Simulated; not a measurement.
## Geometry relaxation, with input and output: InP (part 1 of 3)

InP (disordered cell, 12 atoms in the cell), computed with DFT PBEsol, scalar-relativistic, plane waves, PAW, no spin polarisation.

The run did not end well. It belongs to a series of runs on one base structure; here: atoms packed at random at 1.16 times the crystal's volume, relaxed further on a centred mesh. Figures and captions count atoms from 1; the log counts them from 0 in places.

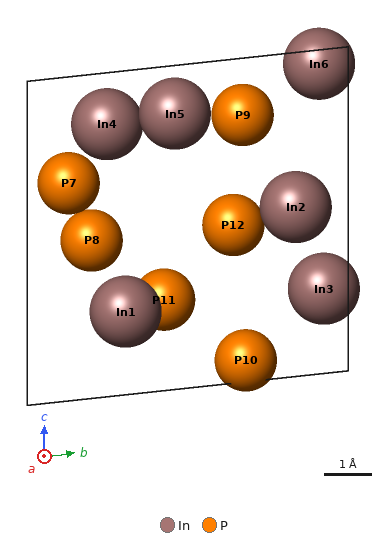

*The starting structure (spheres-only view of the cell of the calculation, along the a axis; atoms are numbered from 1 in the order of the input).*

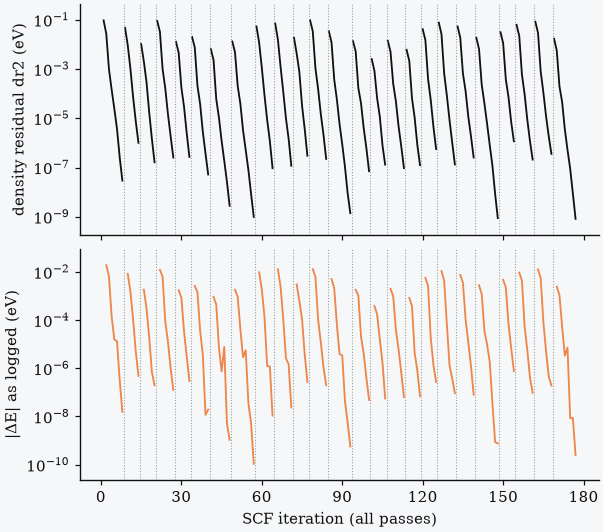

*Convergence of the self-consistent field: density residual dr2 and size of the energy change against the SCF iteration. The dotted lines part the SCF passes of the relaxation: geometry steps, rejected trials and re-solves on a re-selected basis.*

The 25 passes take 6 to 9 iterations each, 177 in all.

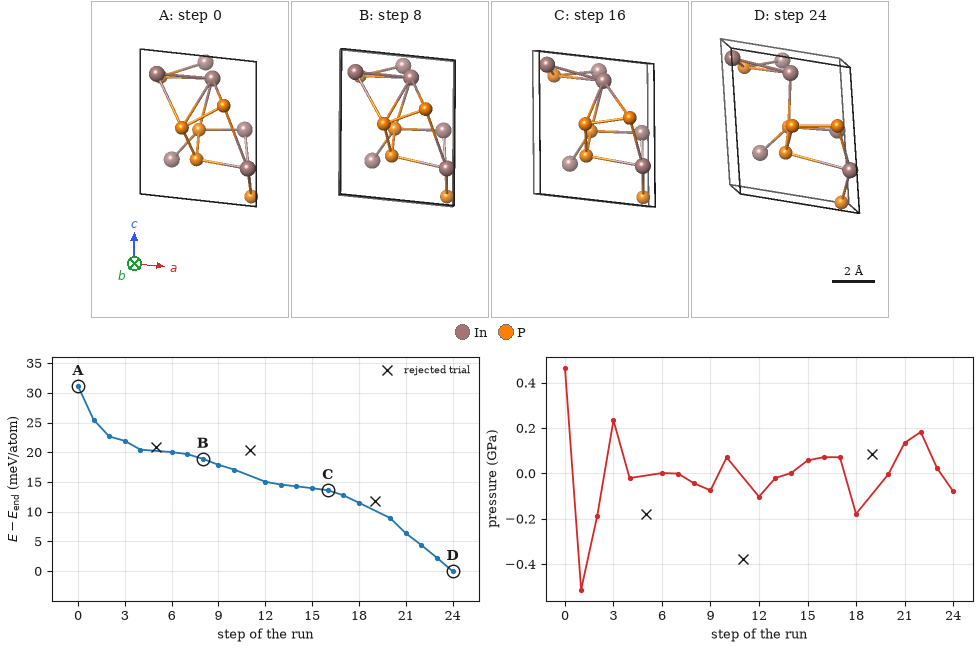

*Frames of the relaxation (ball-and-stick view of the cell of the calculation, along the b axis) above the curves, on which the letters mark them (the first geometry is step 0 here and step 1 in the log).*

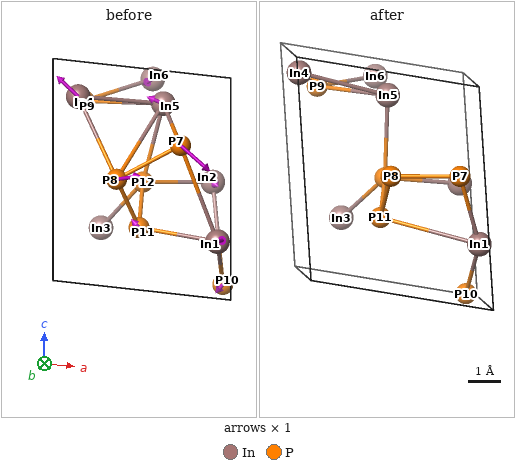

*Before (left) and after (right) the relaxation, at one scale (ball-and-stick view of the cell of the calculation, along the b axis). The pink arrows give the displacements (without the part carried along by the change of the cell), at true length.*

The relaxation stopped without meeting its thresholds, so the last structure isn't shown to be converged. The atom that moves furthest relative to the cell is P7 (1.26 Å). Largest moves by element: P 1.26 Å, In 0.94 Å. The volume changes by +3.5 %, with a 5.618 → 5.838 Å (+3.9 %), b 6.952 → 7.181 Å (+3.3 %), c 7.016 → 7.144 Å (+1.8 %), α 83.8° → 76.2°, β 96.4° → 103.7°, γ 91.3° → 100.3°. Among the contacts that change: In4–P8 2.935 → 4.594 Å, In5–P7 2.830 → 4.393 Å, In6–P8 3.755 → 2.787 Å, In6–P7 2.605 → 3.501 Å. New bonds form: In1–P7 (3.36 → 2.56 Å), In6–P8 (3.75 → 2.79 Å). Bonds break: In5–P7 (2.83 → 4.39 Å), In6–P7 (2.61 → 3.50 Å). Among the angles that change: In5–In4–P7 154.9° → 100.0°, In4–P7–P8 149.5° → 103.3°, In1–P11–P8 59.6° → 96.8°. Over 24 geometry steps the energy falls by 31.1 meV per atom. The largest force component goes from 0.31 to 0.15 eV/Å. The pressure goes from 0.47 to −0.08 GPa. The line search rejected the trial steps at points 5, 11, 19 (counted from 0) and went back. (Atoms are counted from 1 in the order of the input.)

The input that produced these results follows, with the program's output.

## Input
```yaml
crystal:
  lattice:
    - [5.6058927056, -0.0640005469, -0.3699443335]
    - [-0.0548620407, 6.9413006897, 0.3821998402]
    - [-0.3163078832, 0.377039158, 6.998553031]
  atoms:
    - { symbol: In, position: [0.9256558818, 0.3067131671, 0.25682503] }
    - { symbol: In, position: [0.8991886968, 0.8365064441, 0.5229266684] }
    - { symbol: In, position: [0.2700524676, 0.9239721433, 0.2617371542] }
    - { symbol: In, position: [0.1418313043, 0.2493615652, 0.8413466654] }
    - { symbol: In, position: [0.6207203028, 0.459961808, 0.8515567825] }
    - { symbol: In, position: [0.5615124251, 0.9091792557, 0.9574236995] }
    - { symbol: P, position: [0.7174870103, 0.1293539623, 0.67185536] }
    - { symbol: P, position: [0.3578247774, 0.2009073483, 0.4876447942] }
    - { symbol: P, position: [0.1755244638, 0.6710766644, 0.824723749] }
    - { symbol: P, position: [0.955452589, 0.6809060443, 0.0664804238] }
    - { symbol: P, position: [0.4842532158, 0.4266187923, 0.2810215414] }
    - { symbol: P, position: [0.5055956003, 0.6424247848, 0.4883339042] }
  symmetry: { detect: false }
basis:
  ecutwfc: 420
kpoints:
  mp_grid: { grid: [4, 3, 3] }
hamiltonian:
  xc: pbesol
scf:
  occupations: { method: gaussian, width: 0.1 }
  lower_state_search: "off"
output:
  forces: true
  stress: true
  eigenvalues: true
relax:
  adjacent_minimum: "off"
  f_tol: 0.04
  max_steps: 25
  cell: { stress_tol: 0.3 }
```

Run as:
```bash
dft run input.yaml --threads 2 --pin off --max-ram 5120MiB --backend cpu --events-out ev --progress --plain --runs-dir out
```

## Log
```
Engine: dft, aarch64-unknown-linux-gnu
Pseudopotentials: kind: paw
Pseudopotential: In, paw, valence charge 13, recommended cutoff 420 eV (normal), In.paw
Pseudopotential: P, paw, valence charge 5, recommended cutoff 420 eV (normal), P.paw
Functional definition: PBEsol
  exchange = pbesol_x
  correlation = pbesol_c
Crystal: 12 atoms, lattice volume = 270.700 Å³
Basis set: ecut = 420 eV, 5289 PW (Γ), exchange–correlation on 80×96×96 points (8 copies of the dense FFT grid, shifted against one another)
Bands: 66, of which v1, the nominal top of the filled ones, is band 54 counted from 1 (53 counted from 0)
Symmetry: 1 space group operations
k-points: 19 of 36 (time reversal used)
Non-local potential: In, projectors of the file, l = 0: 2, l = 1: 2, l = 2: 2, l = 3: 2
Non-local potential: P, projectors of the file, l = 0: 2, l = 1: 2, l = 2: 2
PAW form: soft (Blöchl's): semilocal exchange-correlation on the pseudo side does not see the compensation charge
PAW frozen core: In, regenerated for the run's functional, and the local potential with it (the file was generated under x = pbe(κ = 0.804, μ = 0.2195149727645171), c = pbe(β = 0.06672455060314922))
PAW frozen core: P, regenerated for the run's functional, and the local potential with it (the file was generated under x = pbe(κ = 0.804, μ = 0.2195149727645171), c = pbe(β = 0.06672455060314922))
PAW one-centre angular grid: In, 590 points (default); XC on 64 Gauss nodes
PAW one-centre angular grid: P, 110 points (default); XC on 64 Gauss nodes
Initial density: superposition of atomic densities (neutral atoms: chi_scale 0, normalization atom), corrected by the library's trained network
Initial wavefunctions: pseudopotential atomic-orbital guess
Functional: x = pbesol(κ = 0.804, μ = 0.12345679012345678), c = pbesol(β = 0.046)
SCF iter   1: F=—  HF=-37591.768659 eV  |F-HF|=—  |Δ(HF+E_count)|=         —  Δρ=4.77e-3  dr2=9.42e-2  ethr=1.77e-3  ⟨swp⟩=9.3  Hψ=5559  notcnv=0
preconditioner: auto → Kerker (q_TF=auto, 2.341 Å⁻¹)  [metal: Δε(μ)=0.076 eV  Ē_g=12.654 eV  σ=0.100 eV  W_gap=0.41  n_scr=58 (ndim 8)  ℏωp=23.5 eV  f_vac=0.002  D(μ)=2.89/eV (n_scr^D=12)]
SCF iter   2: F=—  HF=-37591.749544 eV  |F-HF|=—  |Δ(HF+E_count)|=   1.91e-2  Δρ=2.46e-3  dr2=2.70e-2  ethr=8.72e-5  ⟨swp⟩=2.0  Hψ=1715  notcnv=0  defer=5
SCF iter   3: F=—  HF=-37591.742937 eV  |F-HF|=—  |Δ(HF+E_count)|=   6.61e-3  Δρ=4.47e-4  dr2=9.81e-4  ethr=2.50e-5  ⟨swp⟩=2.9  Hψ=2261  notcnv=0  defer=5
SCF iter   4: F=—  HF=-37591.742796 eV  |F-HF|=—  |Δ(HF+E_count)|=   1.41e-4  Δρ=1.51e-4  dr2=1.46e-4  ethr=9.08e-7  ⟨swp⟩=2.9  Hψ=2437  notcnv=0  defer=5
SCF iter   5: F=—  HF=-37591.742780 eV  |F-HF|=—  |Δ(HF+E_count)|=   1.59e-5  Δρ=5.76e-5  dr2=2.44e-5  ethr=1.35e-7  ⟨swp⟩=3.0  Hψ=2273  notcnv=0  defer=5
SCF iter   6: F=—  HF=-37591.742793 eV  |F-HF|=—  |Δ(HF+E_count)|=   1.31e-5  Δρ=2.28e-5  dr2=3.70e-6  ethr=2.26e-8  ⟨swp⟩=2.9  Hψ=2341  notcnv=0  defer=5
SCF iter   7: F=—  HF=-37591.742793 eV  |F-HF|=—  |Δ(HF+E_count)|=   3.34e-7  Δρ=6.24e-6  dr2=2.61e-7  ethr=3.43e-9  ⟨swp⟩=3.0  Hψ=2411  notcnv=0  defer=5
SCF iter   8: F=-37591.742793 eV  HF=-37591.742793 eV  |F-HF|=1.28e-8  |Δ(HF+E_count)|=   1.55e-8  Δρ=2.01e-6  dr2=2.94e-8  ethr=9.26e-11  ⟨swp⟩=12.8  Hψ=5555  notcnv=0
SCF 1 converged in 8 iterations: F = -37591.742793 eV  dr2 = 2.94e-8
  greatest PAW one-centre occupation: 0.983 electrons in one spin orbital (limit 2), on the In atom at site 3 (counted from 0), in its partial waves of l = 2
relax step   1: F+E_penalty+E_count = -37591.74279289 eV  Δ(F+E_penalty+E_count) = +0.000e0 eV  max|allowed force component| = 3.148e-1 eV/Å  Δτ_max = 0.0000 Å  P = +0.467 GPa  Ω = 270.700 Å³  (8 SCF iters, dr2 threshold 1.00e-7 eV, accepted)
Crystal: 12 atoms, lattice volume = 278.849 Å³
Basis set: ecut = 420 eV, 5451 PW (Γ), exchange–correlation on 80×96×96 points (8 copies of the dense FFT grid, shifted against one another)
Initial density: handed on by an earlier stage of this run
Initial wavefunctions: those handed on with the density
iter 1 solved again at ethr=4.23e-5 eV; its pass at ethr=3.10e-3 eV (dr2=4.57e-2 eV) is discarded
SCF iter   1: F=—  HF=-37591.820727 eV  |F-HF|=—  |Δ(HF+E_count)|=         —  Δρ=4.22e-3  dr2=4.71e-2  ethr=4.23e-5  ⟨swp⟩=2.0  Hψ=6669  notcnv=0
preconditioner: auto → Resta (q_TF=auto, 2.329 Å⁻¹)  ε∞=4.3  [insulator: Δε(μ)=0.118 eV  Ē_g=12.635 eV  σ=0.100 eV  W_gap=0.55  n_scr=58 (ndim 8)  ℏωp=23.1 eV  f_vac=0.002  D(μ)=2.76/eV (n_scr^D=10)  ε∞_Penn≈4.3]
SCF iter   2: F=—  HF=-37591.812386 eV  |F-HF|=—  |Δ(HF+E_count)|=   8.34e-3  Δρ=2.20e-3  dr2=9.37e-3  ethr=4.23e-5  ⟨swp⟩=2.6  Hψ=2232  notcnv=0
SCF iter   3: F=—  HF=-37591.810831 eV  |F-HF|=—  |Δ(HF+E_count)|=   1.55e-3  Δρ=5.17e-4  dr2=1.03e-3  ethr=8.68e-6  ⟨swp⟩=2.9  Hψ=1732  notcnv=0
SCF iter   4: F=—  HF=-37591.810725 eV  |F-HF|=—  |Δ(HF+E_count)|=   1.06e-4  Δρ=1.16e-4  dr2=7.30e-5  ethr=9.55e-7  ⟨swp⟩=2.0  Hψ=1557  notcnv=0
SCF iter   5: F=—  HF=-37591.810720 eV  |F-HF|=—  |Δ(HF+E_count)|=   4.97e-6  Δρ=4.22e-5  dr2=7.50e-6  ethr=6.76e-8  ⟨swp⟩=2.9  Hψ=1653  notcnv=0
SCF iter   6: F=-37591.810720 eV  HF=-37591.810721 eV  |F-HF|=5.57e-7  |Δ(HF+E_count)|=   4.82e-7  Δρ=1.32e-5  dr2=1.01e-6  ethr=1.11e-9  ⟨swp⟩=10.4  Hψ=5758  notcnv=0
SCF 2 converged in 6 iterations: F = -37591.810720 eV  dr2 = 1.01e-6
relax step   2: F+E_penalty+E_count = -37591.81072002 eV  Δ(F+E_penalty+E_count) = -6.793e-2 eV  max|allowed force component| = 3.577e-1 eV/Å  Δτ_max = 0.1104 Å  P = -0.512 GPa  Ω = 278.849 Å³  energy of the carried Pulay correction = -1.890e-3 eV  (6 SCF iters, dr2 threshold 1.20e-6 eV, accepted)
[... from here on the SCF iterations and repeated set-up lines of each step are left out, up to the last step ...]
SCF 3 converged in 6 iterations: F = -37591.844396 eV  dr2 = 1.63e-7
relax step   3: F+E_penalty+E_count = -37591.84439577 eV  Δ(F+E_penalty+E_count) = -3.368e-2 eV  max|allowed force component| = 2.069e-1 eV/Å  Δτ_max = 0.0689 Å  P = -0.186 GPa  Ω = 278.477 Å³  energy of the carried Pulay correction = -1.805e-3 eV  (6 SCF iters, dr2 threshold 1.20e-6 eV, accepted)
SCF 4 converged in 7 iterations: F = -37591.853430 eV  dr2 = 2.54e-7
relax step   4: F+E_penalty+E_count = -37591.85342975 eV  Δ(F+E_penalty+E_count) = -9.034e-3 eV  max|allowed force component| = 1.267e-1 eV/Å  Δτ_max = 0.2000 Å  P = +0.235 GPa  Ω = 278.953 Å³  energy of the carried Pulay correction = -1.914e-3 eV  (7 SCF iters, dr2 threshold 1.20e-6 eV, accepted)
SCF 5 converged in 6 iterations: F = -37591.871100 eV  dr2 = 2.69e-7
relax step   5: F+E_penalty+E_count = -37591.87109984 eV  Δ(F+E_penalty+E_count) = -1.767e-2 eV  max|allowed force component| = 4.936e-2 eV/Å  Δτ_max = 0.0614 Å  P = -0.020 GPa  Ω = 279.192 Å³  energy of the carried Pulay correction = -1.969e-3 eV  (6 SCF iters, dr2 threshold 1.00e-6 eV, accepted)
SCF 6 converged in 7 iterations: F = -37591.865850 eV  dr2 = 5.20e-8
relax step   6: F+E_penalty+E_count = -37591.86585019 eV  Δ(F+E_penalty+E_count) = +5.250e-3 eV  max|allowed force component| = 1.248e-1 eV/Å  Δτ_max = 0.1085 Å  P = -0.179 GPa  Ω = 279.034 Å³  energy of the carried Pulay correction = -1.933e-3 eV  (7 SCF iters, dr2 threshold 1.52e-7 eV, rejected (line search))
SCF 7 converged in 8 iterations: F = -37591.876085 eV  dr2 = 2.80e-9
relax step   7: F+E_penalty+E_count = -37591.87608534 eV  Δ(F+E_penalty+E_count) = -4.986e-3 eV  max|allowed force component| = 3.577e-2 eV/Å  Δτ_max = 0.0531 Å  P = +0.002 GPa  Ω = 278.886 Å³  energy of the carried Pulay correction = -1.899e-3 eV  (8 SCF iters, accepted)
SCF 8 converged in 9 iterations: F = -37591.880027 eV  dr2 = 9.84e-10
relax step   8: F+E_penalty+E_count = -37591.88002744 eV  Δ(F+E_penalty+E_count) = -3.942e-3 eV  max|allowed force component| = 5.030e-2 eV/Å  Δτ_max = 0.0735 Å  P = -0.001 GPa  Ω = 278.368 Å³  energy of the carried Pulay correction = -1.781e-3 eV  (9 SCF iters, accepted)
SCF 9 converged in 7 iterations: F = -37591.889625 eV  dr2 = 9.40e-8
relax step   9: F+E_penalty+E_count = -37591.88962466 eV  Δ(F+E_penalty+E_count) = -9.597e-3 eV  max|allowed force component| = 1.266e-1 eV/Å  Δτ_max = 0.1463 Å  P = -0.044 GPa  Ω = 276.531 Å³  energy of the carried Pulay correction = -1.358e-3 eV  (7 SCF iters, dr2 threshold 1.58e-7 eV, accepted)
SCF 10 converged in 7 iterations: F = -37591.901768 eV  dr2 = 1.18e-7
relax step  10: F+E_penalty+E_count = -37591.90176763 eV  Δ(F+E_penalty+E_count) = -1.214e-2 eV  max|allowed force component| = 2.905e-1 eV/Å  Δτ_max = 0.1947 Å  P = -0.075 GPa  Ω = 273.600 Å³  energy of the carried Pulay correction = -6.792e-4 eV  (7 SCF iters, dr2 threshold 1.00e-6 eV, accepted)
SCF 11 converged in 6 iterations: F = -37591.911186 eV  dr2 = 3.00e-7
relax step  11: F+E_penalty+E_count = -37591.91118638 eV  Δ(F+E_penalty+E_count) = -9.419e-3 eV  max|allowed force component| = 1.818e-1 eV/Å  Δτ_max = 0.0952 Å  P = +0.071 GPa  Ω = 272.695 Å³  energy of the carried Pulay correction = -4.682e-4 eV  (6 SCF iters, dr2 threshold 1.20e-6 eV, accepted)
SCF 12 converged in 7 iterations: F = -37591.871333 eV  dr2 = 2.24e-7
relax step  12: F+E_penalty+E_count = -37591.87133329 eV  Δ(F+E_penalty+E_count) = +3.985e-2 eV  max|allowed force component| = 3.596e-1 eV/Å  Δτ_max = 0.2000 Å  P = -0.377 GPa  Ω = 273.348 Å³  energy of the carried Pulay correction = -6.205e-4 eV  (7 SCF iters, dr2 threshold 1.20e-6 eV, rejected (line search))
SCF 13 converged in 9 iterations: F = -37591.935839 eV  dr2 = 1.40e-9
```
